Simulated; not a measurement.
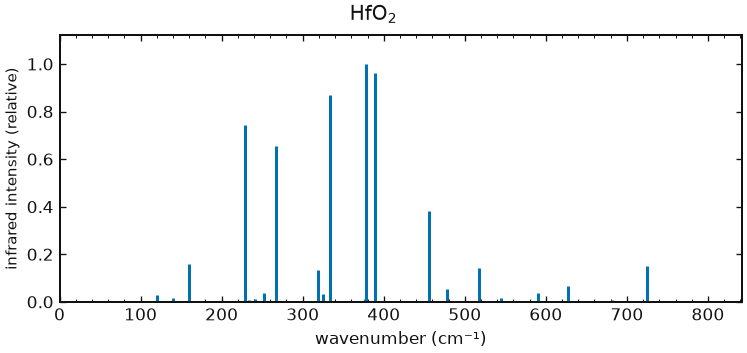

Plotted: infrared spectrum of the zone-centre phonons for HfO₂, space group Pca2_1 (No. 29) (cell built by us, not taken from a database). The spectrum is scaled to its strongest line. These are zero-field (TO) frequencies; inactive modes don't show.

Structure:
```
CELL_PARAMETERS angstrom
5.22834 0.00000 0.00000
0.00000 5.01732 0.00000
0.00000 0.00000 5.04161
ATOMIC_POSITIONS crystal
Hf 0.03291 0.26755 0.24228
Hf 0.46709 0.26755 0.74228
Hf 0.53291 0.73245 0.24228
Hf 0.96709 0.73245 0.74228
O 0.36796 0.07167 0.37995
O 0.13204 0.07167 0.87995
O 0.73392 0.45971 0.49077
O 0.76608 0.45971 0.99077
O 0.26608 0.54029 0.99077
O 0.23392 0.54029 0.49077
O 0.86796 0.92833 0.37995
O 0.63204 0.92833 0.87995
```

Method: perturbation theory at the zone centre of a relaxed insulator, optical modes (intensities summed over a level), dielectric tensors and Born charges, a negative frequency is imaginary, spin-unpolarised plane waves. Level: PBEsol.

- periodic directions: 3
- potentials: PAW
- wave cutoff: 420 eV
- k mesh: 4×4×4

### Which are the strongest infrared lines?

The strongest infrared line is at 378.6 cm⁻¹, followed by 388.8 (96 % of it), 333.2 (87 % of it) and 229.3 (74 % of it).

Caveats: empty bands loosely converged; reference bands not vouched for.

The PBEsol phonon run behind this needed 1.8 min of wall time on one NVIDIA H100 GPU, with 2 threads of AMD EPYC 7R13 (Zen 3). The host was shared, and the program was a development build.
